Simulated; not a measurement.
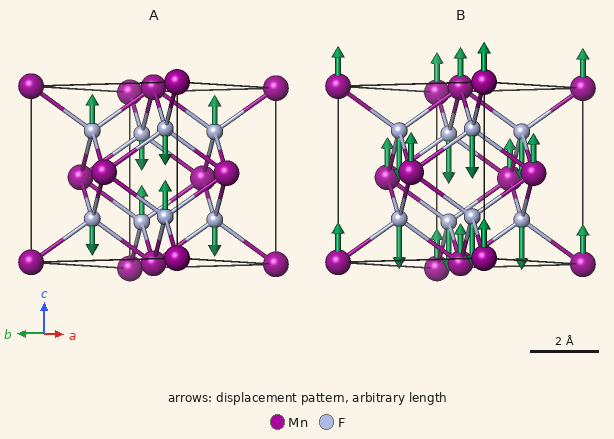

Modes of solid MnF2 (a generated structure), space group Fm-3m (No. 225), at the zone centre (one member of each degenerate set). The green arrows give the relative displacements of the atoms. The picture is a ball-and-stick view of the conventional cell (4 times the calculation's cell), seen from a free direction. Lengths and directions refer to the drawn axes.

Computed with DFT PBE, scalar-relativistic, plane waves, PAW.

Frequencies are those without the non-analytic (LO–TO) term.

Question: Which are infrared-active and which Raman-active?

Answer: A is T₂g, Raman-active by symmetry (307 cm⁻¹). B is T₁u, infrared-active by symmetry (171 cm⁻¹). The crystal has a centre of inversion, so no mode is both.

Time and hardware: the PBE phonon run behind this took 6.6 min of wall time on one thread of Arm Neoverse V2, with a peak memory of 1.4 GiB. The host was shared, so the time is rough. The program was a development build.
